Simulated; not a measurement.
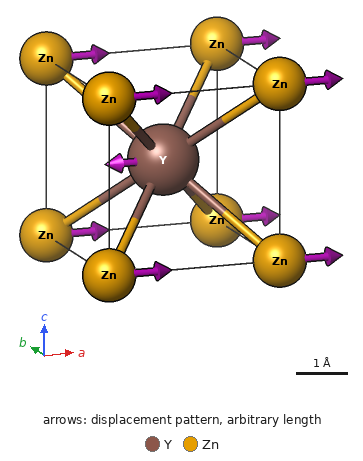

The lowest optical mode of a crystal of YZn (a generated structure), space group Pm-3m (No. 221), at the zone centre. Displacements are drawn as purple arrows; their common scale and sign are arbitrary. Style: ball-and-stick. Shown: the cell of the calculation, slightly off an axis.

All numbers below come from DFT PBE, scalar-relativistic, plane waves, PAW.

Input
```yaml
crystal:
  lattice:
    - [3.578882341, 0.0, 0.0]
    - [0.0, 3.578882341, 0.0]
    - [0.0, 0.0, 3.5796878677]
  atoms:
    - { symbol: "Y", position: [0.5, 0.5, 0.5] }
    - { symbol: Zn, position: [0.0, 0.0, 0.0] }
basis:
  ecutwfc: 420
kpoints:
  mp_grid: { grid: [16, 16, 16] }
hamiltonian:
  xc: pbe
scf:
  occupations: { method: fermi_dirac, width: 0.15 }
output:
  eigenvalues: true
phonons:
  method: dfpt
  eigenvectors: true
```

Run as
```bash
dft run input.yaml --threads 1 --pin off --max-ram 2560MiB --backend cpu --events-out ev --progress --plain --runs-dir out
```

The frequencies depend somewhat on the k-mesh and the smearing.

Q: Is this crystal at a minimum with respect to the drawn distortion?

A: Yes: this softest mode has a real frequency, and so have all others here. That speaks for this wave vector alone: the rest of the zone isn't judged here. This is the T₁u mode (triply degenerate; one member of the set is drawn) at 17.4 meV, the only optical level, infrared-active by symmetry. The Zn sublattice moves against the Y sublattice, along a; the kinetic energy is shared as Zn 58 %, Y 42 %. In this calculation the crystal has no gap, so free carriers would screen its infrared response.

Timing: the PBE phonon run behind this took 2.7 min of wall time on one thread of Arm Neoverse V2, with a peak memory of 1.6 GiB. The host was shared with other jobs. The program was a development build.
